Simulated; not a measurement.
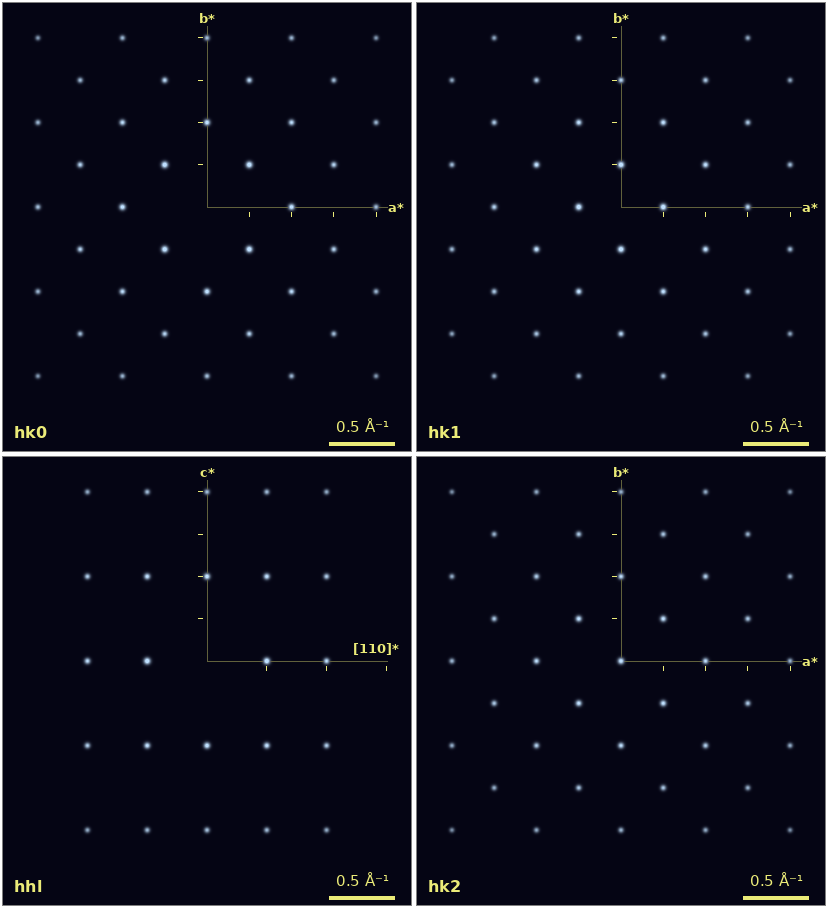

Simulated precession-type sections (X-rays; kinematic intensities, B = 0.5 Å²). The ticks mark integer indices of the conventional cell.

### What cell do the layers give?

a* = 0.330, b* = 0.330, c* = 0.330 Å⁻¹; the cell is cubic with a = 3.03 Å.

### List the systematic absences.

Reflections are present only under these conditions. hkl: h + k + l = 2n; hk0: h + k = 2n; hhl: l = 2n; h00: h = 2n. The lattice is body-centred (I).

### Which space groups fit?

The intensities have Laue symmetry m-3m (the hk0 layer shows 4mm, hk1 shows 4mm). With these conditions the candidates are I432 (No. 211), I-43m (No. 217), Im-3m (No. 229). Diffraction geometry alone does not choose among them; the structure has Im-3m. The compound is Ru. Structure: the input geometry of an electronic-structure calculation (not necessarily at equilibrium); the starting structure was generated, so it need not be a known form of this composition.

A run of the calculation behind this took 19 s of wall time on 2 threads of Intel Xeon 6975P-C (Granite Rapids), with a peak memory of 0.47 GiB. The host was shared, and the program was a development build.
